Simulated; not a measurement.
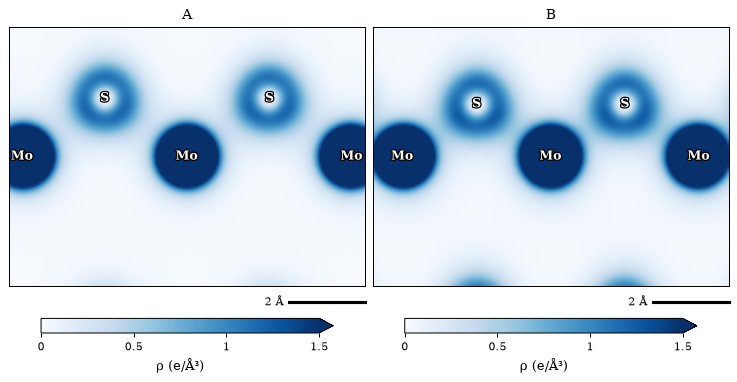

MoS. The valence electron density of two cells that differ in size, on the (101̄) plane of each (indices in the axes of the calculation cell), at one length scale and on one colour scale; one has 21.1 and the other 29.0 Å³ an atom.

Space group F-43m; started from the zinc blende prototype, which need not be the ambient phase; spin-polarised.

All numbers below come from an electronic-structure code, DFT PBE+U, scalar-relativistic, plane waves, PAW.

In a PAW calculation such maps are meaningful between the atoms, not at the nuclei.

The larger cell:

```
Mo S
1.0
     0.00000    3.07164    3.07164
     3.07164    0.00000    3.07164
     3.07164    3.07164    0.00000
Mo S
1 1
Cartesian
  0.0000 0.0000 0.0000
  1.5358 1.5358 1.5358
```

The smaller cell: a = 3.906 Å, b = 3.906 Å, c = 3.906 Å, α = 60.00°, β = 60.00°, γ = 60.00°.

### Which is the denser cell? Describe the effect of the change.

Panel B is the smaller cell, by 27 % in volume. From the larger cell to the smaller, the shortest Mo–S contact goes from 2.66 to 2.39 Å, and the density at its midpoint from 0.36 to 0.58 e/Å³; the pressure goes from −4.2 to 21 GPa; the largest moment (Mo) goes from 3.1 to 2.6 μB.

Timing: of two timed runs behind this (PBE+U single point; inputs of 2 atoms), the shorter needed 19 s of wall time and the longer 2.1 min, on one thread of Arm Neoverse V1. Launch command: `dft run input.yaml --threads 1 --pin off --max-ram 2560MiB --backend cpu --events-out ev --progress --plain --runs-dir out`. The hosts were shared, and the program was a development build.
